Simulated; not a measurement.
## WS$_{2}$: band-structure calculation (part 1 of 2)

System: WS$_{2}$ (P6₃/mmc, 6 atoms in the cell).
Method: DFT, r2SCAN+rVV10, plane waves, PAW, no spin polarisation.

The structure was built on a prototype by a generator. The geometry comes from this level: r2scan-rvv10. Figures and captions count atoms from 1; the log counts them from 0 in places.

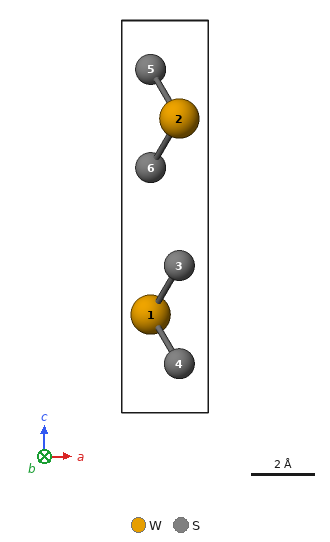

*The structure (ball-and-stick view of the cell of the calculation, along the b axis; atoms are numbered from 1 in the order of the input).*

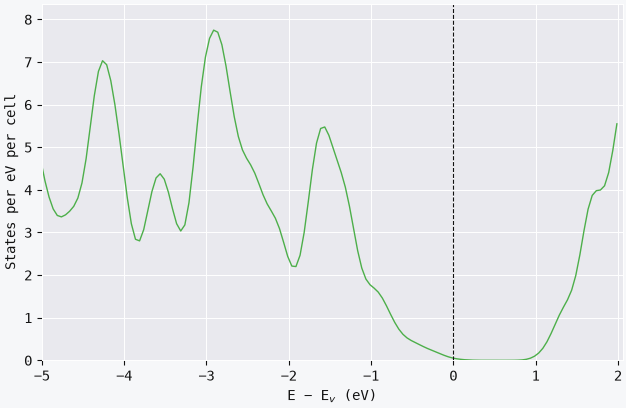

*Density of states (the curve is built from the levels of the k mesh with Gaussians 0.3 eV wide, which also blur the band edges), with energies from the valence-band top.*

There is a gap of 1.13 eV on the k-point mesh. The curves stop near 1.5 eV above the Fermi level, where the computed bands end. Small ripples come from the finite k-point mesh.

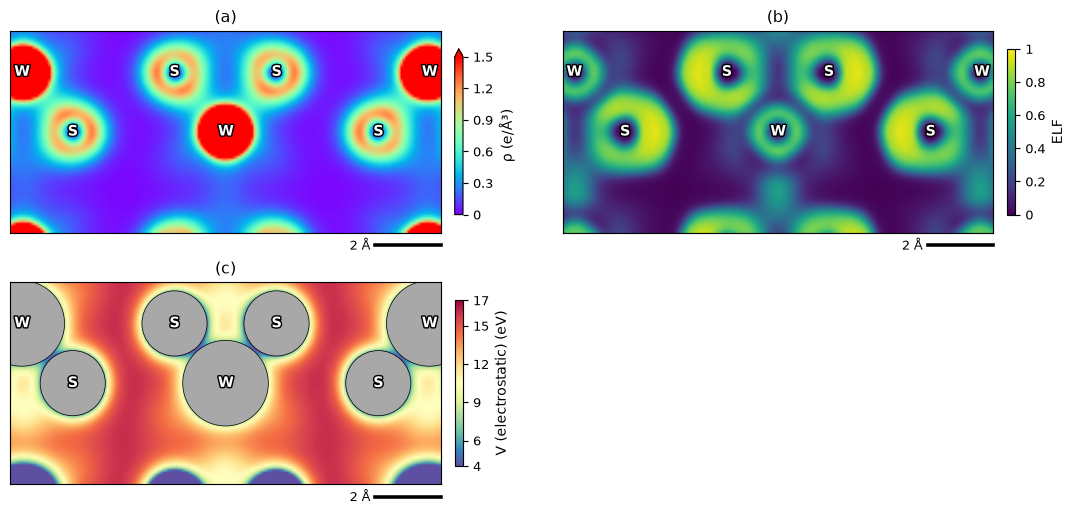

*(a) valence charge density (pseudo); (b) ELF; (c) electrostatic potential energy of an electron on the (110) plane of the conventional cell. Grey discs, where drawn, cover atomic cores.*

The section cuts through W and S sites. W–S (2.41 Å): the density is about 0.64 e/Å³ at the midpoint; the ELF is about 0.50 at the midpoint. Away from the nuclei the density in this plane falls to 0.01 e/Å³ at its lowest. The ELF has a maximum of about 0.55 in the space between the atoms. The strong features right at W lie inside the PAW spheres (semicore, d or f shells) and say nothing about bonding. Outside the cores the potential energy rises away from the atoms and is highest about 2.4 Å from the nearest atoms; outside the discs it spans about 12 eV, and its zero is arbitrary. The fields are those of the smooth PAW valence density.

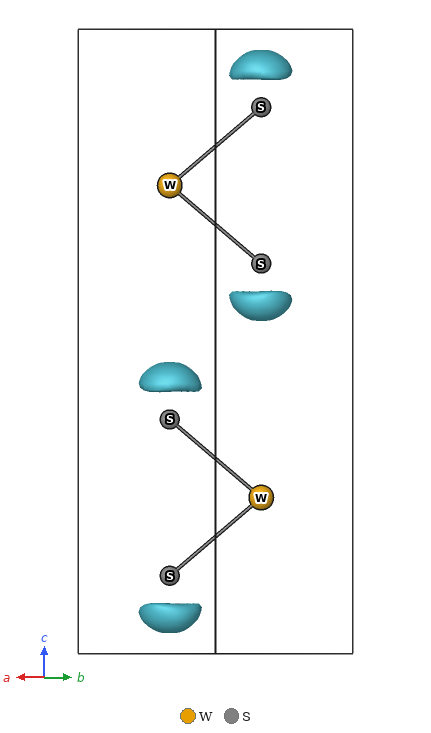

*Isosurface of the electron localisation function at 0.9 (cyan), seen along [110]. Core shells and regions of very low density are left out. Sticks mark near contacts. The outline is the cell set on symmetry axes.*

Profiles from the grid: W–S (2.41 Å): the ELF is about 0.50 at the midpoint.

The input that produced these results follows, with the program's output.

### Input
```yaml
crystal:
  lattice:
    - [3.1699221257, 0.0, 0.0]
    - [-1.5849610629, 2.7452330889, 0.0]
    - [0.0, 0.0, 12.4848902481]
  atoms:
    - { symbol: W, position: [0.3333333333, 0.6666666667, 0.25] }
    - { symbol: W, position: [0.6666666667, 0.3333333333, 0.75] }
    - { symbol: S, position: [0.6666666667, 0.3333333333, 0.3751720355] }
    - { symbol: S, position: [0.6666666667, 0.3333333333, 0.1248279645] }
    - { symbol: S, position: [0.3333333333, 0.6666666667, 0.8751720355] }
    - { symbol: S, position: [0.3333333333, 0.6666666667, 0.6248279645] }
kpoints:
  mp_grid: { grid: [12, 12, 2] }
  band_path:
    path:
      - [0.0, 0.0, 0.0]
      - [0.5, 0.0, 0.0]
      - [0.3333333333, 0.3333333333, 0.0]
      - [0.0, 0.0, 0.5]
      - [0.5, 0.0, 0.5]
      - [0.3333333333, 0.3333333333, 0.5]
    npoints: 1
hamiltonian:
  xc: r2scan
  dispersion: rvv10
scf:
  occupations: { method: fermi_dirac, width: 0.03 }
  n_extra_bands: 5
output:
  forces: true
  stress: true
  eigenvalues: true
  write_density: true
  write_potential: true
  elf: true
  volumetric_format: npy
```

Launch command:
```bash
dft run input.yaml --threads 2 --pin off --max-ram 2211MiB --backend cpu --events-out ev --progress --plain --runs-dir out
```

### The program's output
```
scf.n_extra_bands = 5 over 26 filled bands (N_el = 52.0): the run solves 31 bands
Engine: dft, x86_64-unknown-linux-gnu
Pseudopotentials: kind: paw
Pseudopotential: W, paw, valence charge 14, recommended cutoff 500 eV (meta_gga), W.paw
Pseudopotential: S, paw, valence charge 6, recommended cutoff 500 eV (meta_gga), S.paw
Functional definition: r2SCAN+rVV10
  parameter k0 = 0.174
  parameter k1 = 0.065
  parameter a1 = 4.9479
  exchange = r2scan_x(k0 = k0, k1 = k1, a1 = a1)
  correlation = r2scan_c + rvv10(11.95, 0.0093)
Crystal: 6 atoms, lattice volume = 108.646 Å³
Basis set: ecut = 500 eV, 2763 PW (Γ), exchange–correlation on 108×108×432 points (64 copies of the dense FFT grid, shifted against one another)
Bands: 31, of which v1, the nominal top of the filled ones, is band 26 counted from 1 (25 counted from 0)
Symmetry: 24 space group operations
Space group: P63/mmc (ITA 194), of the structure as read, at distance tolerance 4.8e-5 Å
k-points: 38 of 288
Non-local potential: W, projectors of the file, l = 0: 3, l = 1: 2, l = 2: 2, l = 3: 1
Non-local potential: S, projectors of the file, l = 0: 2, l = 1: 2, l = 2: 2
PAW form: soft (Blöchl's): semilocal exchange-correlation on the pseudo side does not see the compensation charge
rVV10 density: all electrons in the spheres
PAW frozen core: W, regenerated for the run's functional (the file was generated under x = pbe(κ = 0.804, μ = 0.2195149727645171), c = pbe(β = 0.06672455060314922))
PAW frozen core: S, regenerated for the run's functional (the file was generated under x = pbe(κ = 0.804, μ = 0.2195149727645171), c = pbe(β = 0.06672455060314922))
PAW one-centre angular grid: W, 590 points (default); XC on 160 Gauss nodes
PAW one-centre angular grid: S, 302 points (default); XC on 160 Gauss nodes
Initial density: superposition of atomic densities (neutral atoms: chi_scale 0, normalization atom), corrected by the library's trained network
Initial wavefunctions: pseudopotential atomic-orbital guess
Functional: x = r2scan, c = r2scan + rvv10(b = 11.95, C = 0.0093); τ floored in thin density (d = 2e-4 eV/Å³)
SCF iter   1: F=—  HF=-24415.354514 eV  |F-HF|=—  |Δ(HF+E_count)|=         —  Δρ=8.00e-3  dr2=4.70e-2  dr2_τ=1.62e-1  ethr=1.77e-3  ⟨swp⟩=6.4  Hψ=5592  notcnv=0
preconditioner: auto → Resta (q_TF=auto, 2.413 Å⁻¹)  ε∞=7.0  [insulator: Δε(μ)=1.119 eV  Ē_g=8.709 eV  σ=0.030 eV  W_gap=1.00  n_scr=26 (ndim 8)  ℏωp=21.4 eV  f_vac=0.023  D(μ)=0.00/eV (n_scr^D=0)  ε∞_Penn≈7.0]
SCF iter   2: F=—  HF=-24415.490552 eV  |F-HF|=—  |Δ(HF+E_count)|=   1.36e-1  Δρ=4.62e-3  dr2=1.72e-2  dr2_τ=1.99e-3  ethr=9.05e-5  ⟨swp⟩=2.8  Hψ=2399  notcnv=0  defer=28
SCF iter   3: F=—  HF=-24415.493873 eV  |F-HF|=—  |Δ(HF+E_count)|=   3.32e-3  Δρ=2.59e-3  dr2=4.13e-3  dr2_τ=3.75e-4  ethr=3.31e-5  ⟨swp⟩=2.4  Hψ=1686  notcnv=0  defer=28
SCF iter   4: F=—  HF=-24415.496543 eV  |F-HF|=—  |Δ(HF+E_count)|=   2.67e-3  Δρ=3.16e-4  dr2=1.85e-4  dr2_τ=7.27e-6  ethr=7.93e-6  ⟨swp⟩=2.6  Hψ=2022  notcnv=0  defer=28
SCF iter   5: F=—  HF=-24415.496561 eV  |F-HF|=—  |Δ(HF+E_count)|=   1.85e-5  Δρ=7.88e-5  dr2=1.30e-5  dr2_τ=2.65e-7  ethr=3.55e-7  ⟨swp⟩=2.1  Hψ=1722  notcnv=0  defer=28
SCF iter   6: F=—  HF=-24415.496569 eV  |F-HF|=—  |Δ(HF+E_count)|=   7.80e-6  Δρ=1.39e-5  dr2=3.30e-7  dr2_τ=6.59e-9  ethr=2.49e-8  ⟨swp⟩=2.0  Hψ=1800  notcnv=0  defer=28
SCF iter   7: F=-24415.496569 eV  HF=-24415.496569 eV  |F-HF|=2.46e-9  |Δ(HF+E_count)|=   1.06e-7  Δρ=2.22e-6  dr2=4.92e-9  dr2_τ=4.59e-10  ethr=1.92e-10  ⟨swp⟩=14.1  Hψ=9813  notcnv=0
SCF 1 converged in 7 iterations: F = -24415.496569 eV  dr2 = 4.92e-9
  greatest PAW one-centre occupation: 0.999 electrons in one spin orbital (limit 2), on the W atom at site 1 (counted from 0), in its partial waves of l = 0
NSCF: frozen V_eff on 6 k-points
SCF converged after 7 iterations
Free energy (F): -24415.496569 eV
Harris-Foulkes:  -24415.496569 eV  (|F-HF|=2.46e-9)
Internal energy: -24415.496569 eV  (E = F + TS)
E sigma→0 (E₀):  -24415.496569 eV
Fermi energy:    11.779211 eV
--- Per-component energies (eV) ---
  E_band       = -431.956168
  E_kinetic    = 1333.179555
  E_local      = -3627.428158  (includes V_loc(G=0)·N_el)
  E_nonlocal   = 115.374893
  E_hartree    = 1444.599404
  E_xc         = -858.994992
  E_vxc        = -899.639086  (∫ρ·V_xc dr)
  E_paw        = -19624.324968  (= ΣΔE_a)
  E_vpaw       = -287.113950  (= ΣTr[D̂ρ^β])
  E_aug_tail   = -0.000058  (compensation charges beyond the density's cutoff)
  E_vtau       = 44.474295  (kinetic-family band-sum trace: ∫τ·v_τ [+ j·A + Jᵃ·Aᵃ] dr)
  E_ewald      = -3196.287282
  E_core_change = -1.614965  (= ΣΔE_core)
  E_smearing   = -0.000000  (= −TS)
  E_closure    = 0.000000  (closes the sum)
  Σ components = -24415.496569   (vs F -24415.496569, Δ=0.00e0)
--- Forces (eV/Å), atoms counted from 1 ---
  atom   1  W     -0.00000000     0.00000000     0.00000000
  atom   2  W      0.00000000    -0.00000000     0.00000000
  atom   3  S      0.00000000    -0.00000000    -0.00140882
  atom   4  S      0.00000000    -0.00000000     0.00140882
  atom   5  S     -0.00000000     0.00000000    -0.00140882
  atom   6  S     -0.00000000     0.00000000     0.00140882
  max |Σ_I F_I| component: 6.94e-18 eV/Å
--- Stress (GPa, compression-positive) ---
        0.004061       0.000000       0.000000
        0.000000       0.004061       0.000000
        0.000000       0.000000       0.018541
  P = ⅓ Tr σ = 0.0089 GPa (0.089 kbar)
--- Band table (eV; the first three rows and the last of 38) ---
  k-point 0: bands = ["-65.2799", "-65.2799", "-28.9286", "-28.9285", "-28.7586", "-28.7586", "-28.7586", "-28.7586", "-5.0764", "-4.8823", "-3.4230", "-3.0487", "3.3951", "4.3675", "7.3385", "7.5194", "7.5194", "7.5320", "7.5320", "8.8004", "8.8004", "8.8456", "8.8456", "9.5306", "10.0680", "11.2408", "13.6703", "13.6703", "13.6786", "13.6786", "13.7401"]
  k-point 1: bands = ["-65.2799", "-65.2799", "-28.9285", "-28.9285", "-28.7586", "-28.7586", "-28.7586", "-28.7586", "-4.9880", "-4.9880", "-3.2300", "-3.2300", "3.8201", "3.8201", "7.5256", "7.5256", "7.5256", "7.5256", "8.2492", "8.2492", "8.8230", "8.8230", "8.8230", "8.8230", "10.9052", "10.9052", "13.6654", "13.6654", "13.6654", "13.6654", "13.8289"]
  k-point 2: bands = ["-65.2785", "-65.2785", "-28.9238", "-28.9238", "-28.7842", "-28.7842", "-28.7645", "-28.7645", "-4.9552", "-4.7611", "-3.3736", "-3.0107", "3.5391", "4.5107", "7.1370", "7.2099", "7.2306", "7.6338", "7.6516", "8.3277", "8.6104", "8.6600", "8.8711", "9.7207", "10.0720", "11.0174", "13.5441", "13.5812", "13.6209", "13.6389", "13.6747"]
  k-point 37: bands = ["-65.2574", "-65.2574", "-29.0362", "-29.0362", "-28.9995", "-28.9995", "-28.8486", "-28.8486", "-2.4015", "-2.4015", "-2.2922", "-2.2922", "4.4959", "4.4959", "4.9086", "4.9086", "5.8385", "5.8385", "6.3132", "6.3132", "7.2527", "7.2527", "8.0129", "8.0129", "10.5337", "10.5337", "12.5279", "12.5279", "14.0237", "14.0237", "14.8563"]
```

### File bands.tsv
```
# k_distance	band_0	band_1	band_2	band_3	band_4	band_5	band_6	band_7	band_8	band_9	band_10	band_11	band_12	band_13	band_14	band_15	band_16	band_17	band_18	band_19	band_20	band_21	band_22	band_23	band_24	band_25	band_26	band_27	band_28	band_29	band_30
# fermi_ev = 11.779211
# lock_threshold_ev = 1e-6
# [0, 0, 0] at k_distance = 0.000000
# [0.5, 0, 0] at k_distance = 1.144381
# [0.3333333333, 0.3333333333, 0] at k_distance = 1.805090
# [0, 0, 0.5] at k_distance = 3.150252
# [0.5, 0, 0.5] at k_distance = 4.294633
# [0.3333333333, 0.3333333333, 0.5] at k_distance = 4.955342
# levels_relative_to = fermi_ev
# free_energy_ev = -24415.496569
# largest_residual_norms_ev = 7.961e-4 9.197e-4 2.292e-4 2.617e-4 2.420e-4 2.663e-4 2.518e-4 2.735e-4 4.650e-4 5.775e-4 1.239e-3 1.124e-3 7.486e-4 8.579e-4 6.605e-4 6.814e-4 1.361e-3 1.601e-3 9.676e-4 1.111e-3 8.867e-4 7.785e-4 8.045e-4 1.436e-3 1.301e-3 1.167e-3 1.017e-3 1.569e-3 6.907e-4 1.238e-3 7.862e-4
```

Cost: the r2SCAN+rVV10 single point behind this (6 atoms in its input) took 10 s (wall time) on 2 threads of Intel Xeon 6975P-C (Granite Rapids), with a peak memory of 0.85 GiB. The host was shared with other jobs. The program was a development build.
